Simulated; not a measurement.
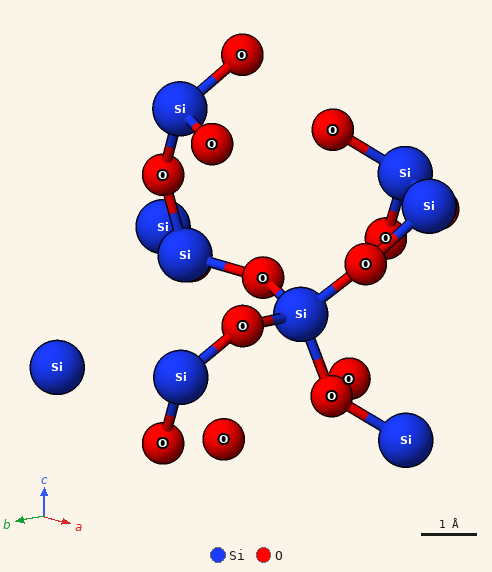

This is the input geometry for a relaxation of a defect cell of composition Si24O47 (cell charge −1). Style: ball-and-stick. Shown: the atoms within 4.2 Å of the atom that moves most (axes of the cell of the calculation, reduced to other axes (origin shifted)), from a free direction. Lengths and directions refer to the drawn axes.

Method: DFT, PBEsol, PAW, plane waves.

Settings: plane-wave cutoff 420 eV; k-point mesh 1 × 1 × 1; mesh shifted by (0.25, 0.25, 0.25); collinear spin; atoms relaxed in a fixed cell; force threshold 0.03 eV/Å; at most 80 steps.

```
Si O
1.0
     9.90164    0.00000    0.00000
    -4.95082    8.57507    0.00000
     0.00000    0.00000   10.88588
Si O
24 47
Cartesian
  -2.6314 8.5642 1.8393
  2.3589 0.0131 7.2599
  -0.1321 4.2902 1.8355
  -0.1135 4.3014 7.2270
  2.3214 8.5662 1.7996
  7.2959 0.0173 7.2323
  4.7832 4.2905 1.7958
  4.8081 4.3043 7.2579
  -1.1475 2.0043 3.6335
  -1.1546 2.0409 9.0975
  6.2560 6.2789 3.6052
  -3.6044 6.3183 9.0398
  3.7718 2.0253 3.5848
  3.7848 2.0539 9.0953
  1.3092 6.3009 3.6185
  1.3275 6.3281 9.1101
  1.3096 2.2641 0.0016
  1.2840 2.2786 5.4546
  -1.1389 6.5248 10.8596
  -1.1827 6.5662 5.4560
  6.2472 2.2464 0.0017
  6.2589 2.2727 5.4196
  3.7974 6.5913 0.0200
  3.7874 6.5632 5.4260
  1.3679 1.1463 1.1891
  1.4001 1.1529 6.6136
  -1.0709 5.4493 1.1590
  -1.1047 5.4180 6.5971
  6.3519 1.1290 1.2025
  6.3343 1.1403 6.6125
  3.8522 5.4053 1.1528
  3.8353 5.4255 6.5967
  3.2186 0.6523 3.0068
  3.2569 0.6174 8.4164
  0.8086 4.9291 2.9569
  0.8096 4.9000 8.4199
  8.2457 0.6033 2.9881
  8.2383 0.6182 8.4220
  5.7479 4.9113 2.9788
  5.7579 4.8792 8.4215
  2.7676 2.5354 10.2539
  0.3040 6.7903 4.7853
  0.3205 6.7809 10.2307
  7.7166 2.5328 4.8150
  7.6939 2.4948 10.2784
  5.2408 6.8271 4.7874
  5.2508 6.8014 10.2482
  0.3219 1.7997 4.3036
  0.2818 1.7565 9.7454
  -2.1849 6.0670 4.3059
  -2.1899 6.0640 9.7241
  5.2487 1.7842 4.2522
  5.2470 1.7695 9.7045
  2.8047 6.0637 4.2926
  2.7738 6.0514 9.7269
  -1.0835 3.1445 2.4632
  -1.1077 3.1393 7.8984
  -3.5720 7.4582 2.4621
  -3.5494 7.4224 7.8791
  3.8730 3.1395 2.4530
  3.8693 3.1323 7.9025
  1.3763 7.4535 2.4469
  1.3902 7.4230 7.8963
  0.8272 3.6544 0.5942
  0.7755 3.6650 6.0871
  -1.6481 7.9330 0.6598
  -1.6935 7.9523 6.0929
  5.7586 3.6781 0.6420
  5.7262 3.6016 6.1103
  3.2528 7.9615 0.6218
  3.2782 7.9558 6.0923
```

### What does the optimiser find from here?

Over 15 accepted moves (16 points after the start) the energy falls by 2.639 eV per cell of the calculation. Largest force component: 4.8 eV/Å at the start, 0.011 eV/Å at the end. The line search rejected the trial step at point 14 of the run, counted from 0. O52 moves most: 0.61 Å along [−1 1 −1]. By element the largest moves are O 0.61 Å, Si 0.51 Å. The lattice vectors keep their values. Some distances before and after: Si13–Si18 3.122 → 2.474 Å, Si13–O60 1.591 → 1.718 Å, Si13–O33 1.589 → 1.692 Å, Si13–O52 1.639 → 1.681 Å. New near contacts form: Si13–Si18 (3.12 → 2.47 Å). Bond angles that change, for instance: Si9–O44–Si22 142.0° → 158.8°, Si13–O52–Si22 144.3° → 159.6°, O33–Si13–O60 111.6° → 97.1°.

The end point in the same view:

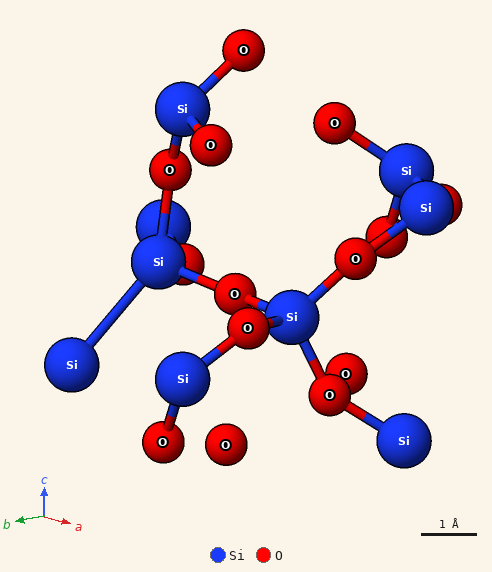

Limits of the set-up: the cell is charged, on a uniform background, and energies carry no finite-size correction.

Timing: a run of the PBEsol relaxation behind this (71 atoms in its input) took 22 s on one NVIDIA GB300 GPU, with 8 threads of Arm Neoverse V2. Command: `dft run in.yaml --threads 8 --pin off --max-ram 118750MiB --runs-dir r --events-out ev --progress --plain --backend cuda --devices 0,`. The host was shared with other jobs. The program was a development build.
